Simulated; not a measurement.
Geometry relaxation of AlNi2

AlNi2 (3 atoms in the cell), computed with DFT PBE, scalar-relativistic, plane waves, PAW, no spin polarisation.

The structure was made by a generator, so it may or may not be a known phase. Figures and captions count atoms from 1; the log counts them from 0 in places.

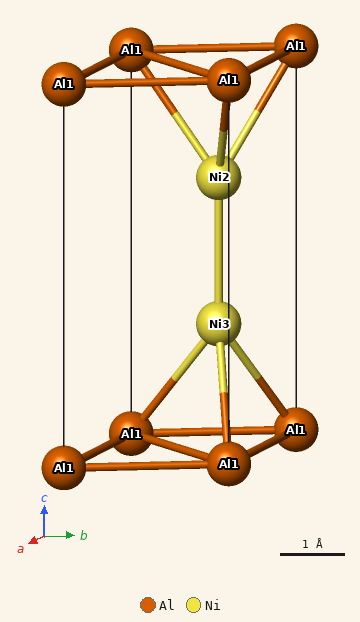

Figure 1. The input geometry (ball-and-stick view of the cell of the calculation, seen slightly off an axis; atoms are numbered from 1 in the order of the input). An atom can appear more than once, as a periodic image.

Results in brief:

```tsv
quantity	value
outcome	converged
space group (tolerance 0.01 Å)	P-6m2 (187)
electrons treated	39
free energy	−12217.2888 eV
Fermi energy	13.696 eV
gap on the k-point mesh	none (metallic)
pressure	0.11 GPa
final volume	37.26 Å³
largest force (length of the vector) at the end	0.002 eV/Å
final cell	a = 2.636 Å, b = 2.636 Å, c = 6.192 Å, α = 90.00°, β = 90.00°, γ = 120.00°
hardware	1 thread of Intel Xeon (Granite Rapids), 16 GiB of memory available, shared host
wall time	4.4 s
peak memory	0.38 GiB
```

Notes:

The run has no spin polarisation, so a magnetic state may lie lower.

Input file:
```yaml
crystal:
  lattice:
    - [2.6262006005, 0.0, 0.0]
    - [-1.3131003003, 2.2743564355, 0.0]
    - [0.0, 0.0, 6.239153962]
  atoms:
    - { symbol: Al, position: [0.0, 0.0, 0.0] }
    - { symbol: Ni, position: [0.3333333333, 0.6666666667, 0.6906363956] }
    - { symbol: Ni, position: [0.3333333333, 0.6666666667, 0.3093636044] }
basis:
  ecutwfc: 420
kpoints:
  mp_grid: { grid: [6, 6, 4] }
hamiltonian:
  xc: pbe
scf:
  occupations: { method: gaussian, width: 0.1 }
  lower_state_search: "off"
output:
  forces: true
  stress: true
  eigenvalues: true
relax:
  adjacent_minimum: "off"
  f_tol: 0.04
  max_steps: 70
  cell: { stress_tol: 0.4 }
```

Launched with:
```bash
dft run input.yaml --threads 1 --pin off --max-ram 2560MiB --backend cpu --events-out ev --progress --plain --runs-dir out
```

The program's output:
```
Engine: dft, x86_64-unknown-linux-gnu
Pseudopotentials: kind: paw
Pseudopotential: Al, paw, valence charge 3, recommended cutoff 420 eV (normal), Al.paw
Pseudopotential: Ni, paw, valence charge 18, recommended cutoff 420 eV (normal), Ni.paw
Functional definition: PBE
  parameter kappa = 0.804
  parameter beta = 0.06672455060314922
  exchange = pbe_x(kappa = kappa, mu = beta*pi^2/3)
  correlation = pbe_c(beta = beta)
Crystal: 3 atoms, lattice volume = 37.266 Å³
Basis set: ecut = 420 eV, 759 PW (Γ), exchange–correlation on 36×36×90 points (8 copies of the dense FFT grid, shifted against one another)
Bands: 24, of which v1, the nominal top of the filled ones, is band 20 counted from 1 (19 counted from 0)
Symmetry: 12 space group operations
Space group: P-6m2 (ITA 187), of the structure as read, at distance tolerance 3.3e-5 Å
k-points: 21 of 144 (time reversal used)
Non-local potential: Al, projectors of the file, l = 0: 2, l = 1: 2, l = 2: 1
Non-local potential: Ni, projectors of the file, l = 0: 3, l = 1: 2, l = 2: 3, l = 3: 1
PAW form: soft (Blöchl's): semilocal exchange-correlation on the pseudo side does not see the compensation charge
PAW one-centre angular grid: Al, 110 points (default); XC on 64 Gauss nodes
PAW one-centre angular grid: Ni, 590 points (default); XC on 64 Gauss nodes
Initial density: superposition of atomic densities (neutral atoms: chi_scale 0, normalization atom), corrected by the library's trained network
Initial wavefunctions: pseudopotential atomic-orbital guess
Functional: x = pbe(κ = 0.804, μ = 0.2195149727645171), c = pbe(β = 0.06672455060314922)
SCF iter   1: F=—  HF=-12217.284882 eV  |F-HF|=—  |Δ(HF+E_count)|=         —  Δρ=5.54e-3  dr2=6.29e-3  ethr=1.77e-3  ⟨swp⟩=5.3  Hψ=1933  notcnv=0
preconditioner: auto → none  [metal: Δε(μ)=0.091 eV  Ē_g=6.675 eV  σ=0.100 eV  W_gap=0.47  n_scr=4 (ndim 8)  ℏωp=29.2 eV  f_vac=0.000  D(μ)=2.73/eV (n_scr^D=36)  sad-step TF]
SCF iter   2: F=—  HF=-12217.284557 eV  |F-HF|=—  |Δ(HF+E_count)|=   3.25e-4  Δρ=2.95e-3  dr2=2.47e-3  ethr=1.61e-5  ⟨swp⟩=2.2  Hψ=983  notcnv=0
SCF iter   3: F=—  HF=-12217.284693 eV  |F-HF|=—  |Δ(HF+E_count)|=   1.36e-4  Δρ=9.23e-4  dr2=1.13e-3  ethr=6.34e-6  ⟨swp⟩=2.0  Hψ=662  notcnv=0
SCF iter   4: F=—  HF=-12217.284445 eV  |F-HF|=—  |Δ(HF+E_count)|=   2.49e-4  Δρ=2.40e-4  dr2=7.80e-6  ethr=2.91e-6  ⟨swp⟩=2.0  Hψ=672  notcnv=0
SCF iter   5: F=—  HF=-12217.284432 eV  |F-HF|=—  |Δ(HF+E_count)|=   1.30e-5  Δρ=1.03e-4  dr2=4.04e-6  ethr=2.00e-8  ⟨swp⟩=2.2  Hψ=818  notcnv=0
SCF iter   6: F=—  HF=-12217.284431 eV  |F-HF|=—  |Δ(HF+E_count)|=   3.01e-7  Δρ=1.86e-5  dr2=2.33e-7  ethr=1.04e-8  ⟨swp⟩=2.0  Hψ=663  notcnv=0
SCF iter   7: F=-12217.284431 eV  HF=-12217.284431 eV  |F-HF|=1.16e-8  |Δ(HF+E_count)|=   2.71e-9  Δρ=5.32e-6  dr2=1.33e-8  ethr=2.56e-10  ⟨swp⟩=5.5  Hψ=2044  notcnv=0
SCF 1 converged in 7 iterations: F = -12217.284431 eV  dr2 = 1.33e-8
  greatest PAW one-centre occupation: 1.001 electrons in one spin orbital (limit 2), on the Ni atom at site 2 (counted from 0), in its partial waves of l = 1
relax step   1: F+E_penalty+E_count = -12217.28443130 eV  Δ(F+E_penalty+E_count) = +0.000e0 eV  max|allowed force component| = 1.560e-1 eV/Å  Δτ_max = 0.0000 Å  P = -0.362 GPa  Ω = 37.266 Å³  (7 SCF iters, dr2 threshold 1.00e-7 eV, accepted)
Crystal: 3 atoms, lattice volume = 37.307 Å³
Initial density: handed on by an earlier stage of this run
Initial wavefunctions: those handed on with the density
iter 1 solved again at ethr=2.39e-6 eV; its pass at ethr=3.10e-3 eV (dr2=9.33e-4 eV) is discarded
SCF iter   1: F=—  HF=-12217.287767 eV  |F-HF|=—  |Δ(HF+E_count)|=         —  Δρ=1.08e-3  dr2=1.00e-3  ethr=2.39e-6  ⟨swp⟩=2.0  Hψ=2511  notcnv=0
preconditioner: auto → none  [insulator: Δε(μ)=0.121 eV  Ē_g=6.693 eV  σ=0.100 eV  W_gap=0.61  n_scr=4 (ndim 8)  ℏωp=29.2 eV  f_vac=0.000  D(μ)=2.43/eV (n_scr^D=36)  ε∞_Penn≈20.0]
SCF iter   2: F=—  HF=-12217.287643 eV  |F-HF|=—  |Δ(HF+E_count)|=   1.24e-4  Δρ=6.56e-4  dr2=2.81e-4  ethr=2.39e-6  ⟨swp⟩=2.0  Hψ=715  notcnv=0
SCF iter   3: F=—  HF=-12217.287562 eV  |F-HF|=—  |Δ(HF+E_count)|=   8.12e-5  Δρ=2.88e-4  dr2=1.26e-5  ethr=7.21e-7  ⟨swp⟩=2.0  Hψ=706  notcnv=0
SCF iter   4: F=—  HF=-12217.287562 eV  |F-HF|=—  |Δ(HF+E_count)|=   4.35e-7  Δρ=9.09e-5  dr2=7.78e-7  ethr=3.23e-8  ⟨swp⟩=2.5  Hψ=890  notcnv=0
iter 5 did not close the SCF: its close was put off for the readings that it lacked (scf_convergence_deferred on its scf_iter line)
SCF iter   5: F=-12217.287563 eV  HF=-12217.287563 eV  |F-HF|=1.23e-8  |Δ(HF+E_count)|=   3.75e-7  Δρ=1.36e-5  dr2=1.37e-8  ethr=2.00e-9  ⟨swp⟩=2.6  Hψ=906  notcnv=0
SCF iter   6: F=-12217.287563 eV  HF=-12217.287563 eV  |F-HF|=8.73e-11  |Δ(HF+E_count)|=   1.62e-8  Δρ=8.87e-7  dr2=8.26e-11  ethr=3.52e-11  ⟨swp⟩=2.2  Hψ=1679  notcnv=0
SCF 2 converged in 6 iterations: F = -12217.287563 eV  dr2 = 8.26e-11
relax step   2: F+E_penalty+E_count = -12217.28756261 eV  Δ(F+E_penalty+E_count) = -3.131e-3 eV  max|allowed force component| = 9.580e-2 eV/Å  Δτ_max = 0.0052 Å  P = -0.326 GPa  Ω = 37.307 Å³  energy of the carried Pulay correction = -1.376e-5 eV  (6 SCF iters, dr2 threshold 3.00e-7 eV, accepted)
Crystal: 3 atoms, lattice volume = 37.265 Å³
Basis set: ecut = 420 eV, 747 PW (Γ), exchange–correlation on 36×36×90 points (8 copies of the dense FFT grid, shifted against one another)
iter 1 solved again at ethr=7.02e-6 eV; its pass at ethr=3.10e-3 eV (dr2=2.74e-3 eV) is discarded
SCF iter   1: F=—  HF=-12217.289310 eV  |F-HF|=—  |Δ(HF+E_count)|=         —  Δρ=1.70e-3  dr2=2.83e-3  ethr=7.02e-6  ⟨swp⟩=2.0  Hψ=2490  notcnv=0
preconditioner: auto → none  [insulator: Δε(μ)=0.135 eV  Ē_g=6.714 eV  σ=0.100 eV  W_gap=0.65  n_scr=4 (ndim 8)  ℏωp=29.2 eV  f_vac=0.000  D(μ)=2.27/eV (n_scr^D=24)  ε∞_Penn≈19.9]
SCF iter   2: F=—  HF=-12217.288987 eV  |F-HF|=—  |Δ(HF+E_count)|=   3.23e-4  Δρ=1.05e-3  dr2=6.46e-4  ethr=7.02e-6  ⟨swp⟩=2.0  Hψ=700  notcnv=0
SCF iter   3: F=—  HF=-12217.288847 eV  |F-HF|=—  |Δ(HF+E_count)|=   1.40e-4  Δρ=3.87e-4  dr2=3.48e-5  ethr=1.66e-6  ⟨swp⟩=2.0  Hψ=713  notcnv=0
SCF iter   4: F=—  HF=-12217.288816 eV  |F-HF|=—  |Δ(HF+E_count)|=   3.16e-5  Δρ=1.48e-4  dr2=2.63e-6  ethr=8.92e-8  ⟨swp⟩=2.0  Hψ=691  notcnv=0
iter 5 did not close the SCF: its close was put off for the readings that it lacked (scf_convergence_deferred on its scf_iter line)
SCF iter   5: F=-12217.288817 eV  HF=-12217.288817 eV  |F-HF|=2.25e-8  |Δ(HF+E_count)|=   9.00e-7  Δρ=1.72e-5  dr2=2.02e-8  ethr=6.75e-9  ⟨swp⟩=2.2  Hψ=839  notcnv=0
SCF iter   6: F=-12217.288817 eV  HF=-12217.288817 eV  |F-HF|=1.98e-9  |Δ(HF+E_count)|=   2.54e-8  Δρ=2.56e-6  dr2=2.13e-9  ethr=5.18e-11  ⟨swp⟩=2.5  Hψ=1807  notcnv=0
SCF 3 converged in 6 iterations: F = -12217.288817 eV  dr2 = 2.13e-9
  greatest PAW one-centre occupation: 1.001 electrons in one spin orbital (limit 2), on the Ni atom at site 1 (counted from 0), in its partial waves of l = 1
relax step   3: F+E_penalty+E_count = -12217.28881674 eV  Δ(F+E_penalty+E_count) = -1.254e-3 eV  max|allowed force component| = 1.644e-3 eV/Å  Δτ_max = 0.0072 Å  P = +0.104 GPa  Ω = 37.265 Å³  energy of the carried Pulay correction = +3.432e-7 eV  (6 SCF iters, dr2 threshold 3.00e-7 eV, accepted)
Initial wavefunctions: pseudopotential atomic-orbital guess (no wavefunctions were taken with the density)
iter 1 solved again at ethr=6.71e-8 eV; its pass at ethr=3.10e-3 eV (dr2=2.62e-5 eV) is discarded
SCF iter   1: F=—  HF=-12217.288830 eV  |F-HF|=—  |Δ(HF+E_count)|=         —  Δρ=1.20e-5  dr2=1.15e-8  ethr=6.71e-8  ⟨swp⟩=3.0  Hψ=3443  notcnv=0
preconditioner: auto → none  [insulator: Δε(μ)=0.136 eV  Ē_g=6.719 eV  σ=0.100 eV  W_gap=0.66  n_scr=4 (ndim 8)  ℏωp=29.2 eV  f_vac=0.000  D(μ)=2.24/eV (n_scr^D=24)  ε∞_Penn≈19.8]
SCF iter   2: F=—  HF=-12217.288805 eV  |F-HF|=—  |Δ(HF+E_count)|=   2.42e-5  Δρ=7.04e-6  dr2=7.29e-9  ethr=2.96e-11  ⟨swp⟩=2.6  Hψ=1001  notcnv=0
SCF iter   3: F=—  HF=-12217.288805 eV  |F-HF|=—  |Δ(HF+E_count)|=   4.68e-9  Δρ=2.57e-6  dr2=3.75e-9  ethr=1.87e-11  ⟨swp⟩=2.0  Hψ=723  notcnv=0
iter 4 did not close the SCF: its close was put off for the readings that it lacked (scf_convergence_deferred on its scf_iter line)
SCF iter   4: F=-12217.288805 eV  HF=-12217.288805 eV  |F-HF|=1.27e-11  |Δ(HF+E_count)|=  1.02e-10  Δρ=4.73e-7  dr2=4.40e-11  ethr=9.61e-12  ⟨swp⟩=2.0  Hψ=693  notcnv=0
iter 5 did not close the SCF: its close was put off for the readings that it lacked (scf_convergence_deferred on its scf_iter line)
SCF iter   5: F=-12217.288805 eV  HF=-12217.288805 eV  |F-HF|=1.09e-11  |Δ(HF+E_count)|=  1.46e-11  Δρ=1.79e-7  dr2=2.63e-12  ethr=1.00e-12  ⟨swp⟩=1.0  Hψ=504  notcnv=0
iter 6 did not close the SCF: its close was put off for the readings that it lacked (scf_convergence_deferred on its scf_iter line)
SCF iter   6: F=-12217.288805 eV  HF=-12217.288805 eV  |F-HF|=1.82e-12  |Δ(HF+E_count)|=  9.09e-12  Δρ=2.45e-8  dr2=1.20e-13  ethr=1.00e-12  ⟨swp⟩=1.0  Hψ=504  notcnv=0
iter 7 did not close the SCF: its close was put off for the readings that it lacked (scf_convergence_deferred on its scf_iter line)
SCF iter   7: F=-12217.288805 eV  HF=-12217.288805 eV  |F-HF|=1.82e-12  |Δ(HF+E_count)|=  1.82e-12  Δρ=5.93e-9  dr2=6.01e-15  ethr=1.00e-12  ⟨swp⟩=1.0  Hψ=504  notcnv=0
SCF iter   8: F=-12217.288805 eV  HF=-12217.288805 eV  |F-HF|=1.82e-12  |Δ(HF+E_count)|=  1.82e-12  Δρ=2.10e-9  dr2=5.12e-16  ethr=1.00e-12  ⟨swp⟩=1.3  Hψ=1120  notcnv=0
SCF 4 converged in 8 iterations: F = -12217.288805 eV  dr2 = 5.12e-16
relax step   4: F+E_penalty+E_count = -12217.28880547 eV  Δ(F+E_penalty+E_count) = +1.127e-5 eV  max|allowed force component| = 1.637e-3 eV/Å  Δτ_max = 0.0000 Å  P = +0.107 GPa  Ω = 37.265 Å³  stress off target by 1.54e-1 GPa  SCF on the basis re-selected at this cell (its energy is not comparable with the rows above)  (8 SCF iters)
```

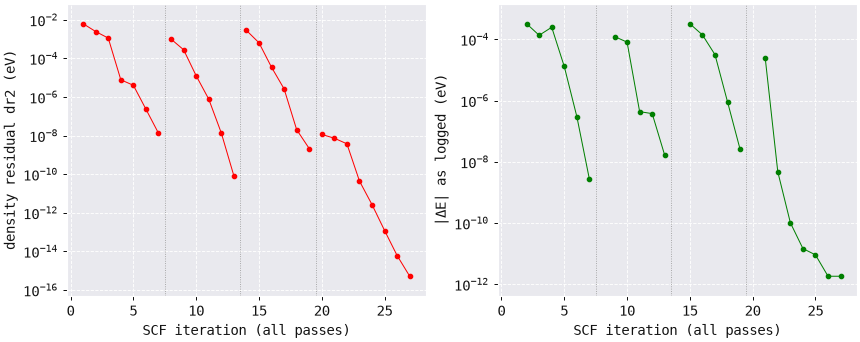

Figure 2. Convergence of the self-consistent field: density residual dr2 and size of the energy change against the SCF iteration. The dotted lines part the SCF passes of the relaxation: geometry steps, rejected trials and re-solves on a re-selected basis. The passes take 7, 6, 6 and 8 iterations.

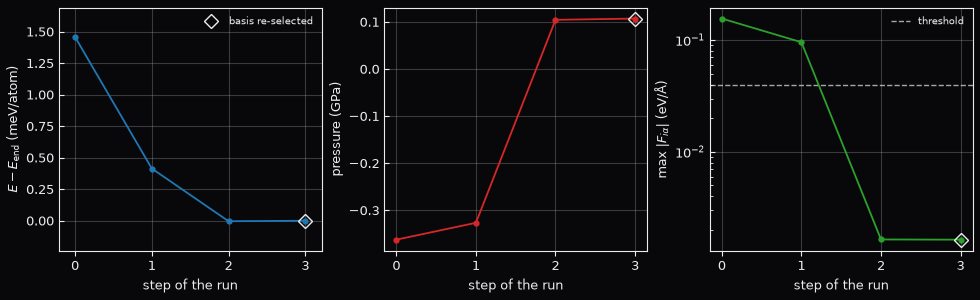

Figure 3. Progress of the relaxation, step by step (the first geometry is step 0 here and step 1 in the log).

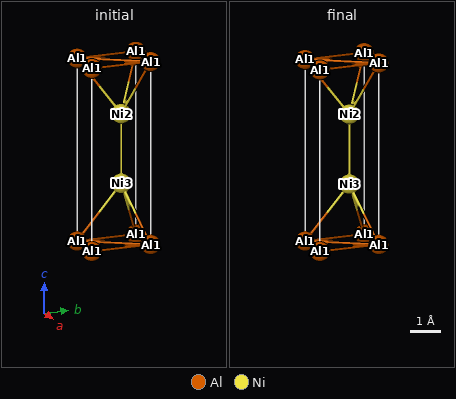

Figure 4. Before (left) and after (right) the relaxation, at one scale (ball-and-stick view of the cell of the calculation, seen slightly off an axis). After 2 geometry steps the energy has fallen by 1.5 meV per atom. The largest force component goes from 0.16 to 0.0016 eV/Å. The pressure goes from −0.36 to 0.11 GPa. The largest moves relative to the cell, 0.012 Å, are those of Ni2 and Ni3. Al stays in place. The drawn cell changes at constant volume: a = b 2.626 → 2.636 Å (+0.4 %), c 6.239 → 6.192 Å (−0.8 %). Among the contacts that change: Al1–Ni2 2.454 → 2.437 Å, Al1–Al1 2.626 → 2.636 Å, Ni2–Ni2 2.626 → 2.636 Å, Ni2–Ni3 2.379 → 2.385 Å. The space group stays P-6m2 (No. 187). A last SCF at the same geometry on a re-selected plane-wave basis shifts the energy by +0.0 meV per atom. (Atoms are counted from 1 in the order of the input.)

```
basis re-selected at this cell: Δ(F+E_penalty+E_count) = +1.127e-5 eV, ΔP = +0.003 GPa vs the last step (what re-selecting the basis moved, of the pressure what is left beyond the Pulay correction that the steps carried, after the strain that the cell walked since its last selection, with what the two solves' SCF thresholds leave and, on support functions, any second-order correction that the steps lacked; it is no measure of the basis error at this ecutwfc). This SCF's stress stands 1.54e-1 GPa from its target on what of the cell is left free (relax.cell.stress_tol is 4.00e-1 GPa) and its largest allowed force component is 1.64e-3 eV/Å (relax.f_tol is 4.00e-2 eV/Å): within both
SCF converged after 8 iterations
Free energy (F): -12217.288805 eV
Harris-Foulkes:  -12217.288805 eV  (|F-HF|=1.82e-12)
Internal energy: -12217.277624 eV  (E = F + TS)
E sigma→0 (E₀):  -12217.283215 eV
Entropy (-TS):   -0.011182 eV (-3.727 meV/atom)
Fermi energy:    13.696006 eV
--- Per-component energies (eV) ---
  E_band       = -690.523996
  E_kinetic    = 592.073770
  E_local      = -8973.544897  (includes V_loc(G=0)·N_el)
  E_nonlocal   = 1286.587641
  E_hartree    = 3858.570040
  E_xc         = -209.683388
  E_vxc        = -248.000122  (∫ρ·V_xc dr)
  E_paw        = -3732.598530  (= ΣΔE_a)
  E_vpaw       = -1064.781467  (= ΣTr[D̂ρ^β])
  E_aug_tail   = 0.000997  (compensation charges beyond the density's cutoff)
  E_ewald      = -5038.683257
  E_smearing   = -0.011182  (= −TS)
  E_closure    = 0.000000  (closes the sum)
  Σ components = -12217.288805   (vs F -12217.288805, Δ=0.00e0)
--- Forces (eV/Å), atoms counted from 1 ---
  atom   1  Al    -0.00000000     0.00000000     0.00000000
  atom   2  Ni     0.00000000    -0.00000000    -0.00163652
  atom   3  Ni     0.00000000    -0.00000000     0.00163652
  max |Σ_I F_I| component: 4.39e-17 eV/Å
--- Stress (GPa, compression-positive) ---
        0.084026       0.000000       0.000000
        0.000000       0.084026       0.000000
        0.000000       0.000000       0.153552
  P = ⅓ Tr σ = 0.1072 GPa (1.072 kbar)
--- Band table (eV; the first three rows and the last of 21) ---
  k-point 0: bands = ["-89.1711", "-89.1612", "-49.7057", "-49.6144", "-49.4798", "-49.4798", "-49.4721", "-49.4721", "2.9672", "7.6629", "8.6502", "11.1404", "11.8541", "12.1715", "12.1715", "12.3043", "12.3043", "12.6294", "12.6294", "13.1325", "13.1325", "20.6709", "21.7012", "28.0351"]
  k-point 1: bands = ["-89.1711", "-89.1613", "-49.7055", "-49.6146", "-49.4798", "-49.4798", "-49.4721", "-49.4721", "3.0609", "6.7919", "9.6530", "11.1209", "12.0680", "12.1731", "12.1731", "12.3025", "12.3025", "12.6473", "12.6473", "13.1121", "13.1121", "18.2547", "24.5253", "28.0931"]
  k-point 2: bands = ["-89.1711", "-89.1613", "-49.7053", "-49.6148", "-49.4798", "-49.4798", "-49.4721", "-49.4721", "3.1677", "6.2854", "10.2567", "11.0755", "12.1747", "12.1747", "12.3006", "12.3006", "12.4767", "12.6669", "12.6669", "13.0900", "13.0900", "16.8546", "26.7034", "28.1532"]
  k-point 20: bands = ["-89.1597", "-89.1500", "-49.6921", "-49.6035", "-49.5428", "-49.5424", "-49.5340", "-49.5335", "10.2166", "10.5003", "10.6727", "11.1223", "11.2975", "11.4093", "11.5080", "11.5819", "12.5303", "12.5743", "14.5711", "14.8182", "16.5071", "17.4097", "17.7236", "18.3924"]
--- Relaxed structure (3 steps of the walk, 3 accepted, 1 SCFs on fresh bases) ---
  F+E_penalty+E_count = -12217.28880547 eV   max|allowed force component| = 1.637e-3 eV/Å   (the final SCF, on the basis selected at the relaxed cell)
  cell:  # Å, volume = 37.2649 Å³
    - [2.6360808616548983, 2.8976128212419103e-11, 4.038000842254891e-34]
    - [-1.318040430852543, 2.282912992608626, -4.641758903609279e-34]
    - [9.593215746254099e-34, -7.194911809690576e-34, 6.192300619519958]
  atoms:
    - { symbol: Al, position: [9.561634004868031e-54, -2.8783559898885975e-17, -4.63397090519607e-20] }
    - { symbol: Ni, position: [0.3333333333333333, 0.6666666666666666, 0.6926157315548017] }
    - { symbol: Ni, position: [0.3333333333333333, 0.6666666666666666, 0.3073842684451984] }
```

Trajectory as extended XYZ (Å, eV, eV/Å), 4 frames, from step=1 to step=4:
```
3
Lattice="2.6262 0.0000 0.0000 -1.3131 2.2744 0.0000 0.0000 0.0000 6.2392" Properties=species:S:1:pos:R:3:forces:R:3 step=1 energy=-12217.28443 pressure_GPa=-0.36
Al    0.0000    0.0000    0.0000    0.0000   0.0000   0.0000
Ni    0.0000    1.5162    4.3090    0.0000   0.0000   0.1560
Ni    0.0000    1.5162    1.9302    0.0000   0.0000  -0.1560
3
Lattice="2.6324 0.0000 0.0000 -1.3162 2.2797 0.0000 0.0000 0.0000 6.2168" Properties=species:S:1:pos:R:3:forces:R:3 step=2 energy=-12217.28756 pressure_GPa=-0.33
Al    0.0000    0.0000    0.0000    0.0000   0.0000   0.0000
Ni    0.0000    1.5198    4.2987    0.0000   0.0000   0.0958
Ni    0.0000    1.5198    1.9181    0.0000   0.0000  -0.0958
3
Lattice="2.6361 0.0000 0.0000 -1.3180 2.2829 0.0000 0.0000 0.0000 6.1923" Properties=species:S:1:pos:R:3:forces:R:3 step=3 energy=-12217.28882 pressure_GPa=0.10
Al    0.0000    0.0000    0.0000    0.0000   0.0000   0.0000
Ni    0.0000    1.5219    4.2889    0.0000   0.0000  -0.0016
Ni    0.0000    1.5219    1.9034    0.0000   0.0000   0.0016
3
Lattice="2.6361 0.0000 0.0000 -1.3180 2.2829 0.0000 0.0000 0.0000 6.1923" Properties=species:S:1:pos:R:3:forces:R:3 step=4 energy=-12217.28881 pressure_GPa=0.11
Al    0.0000    0.0000    0.0000    0.0000   0.0000   0.0000
Ni    0.0000    1.5219    4.2889    0.0000   0.0000  -0.0016
Ni    0.0000    1.5219    1.9034    0.0000   0.0000   0.0016
```
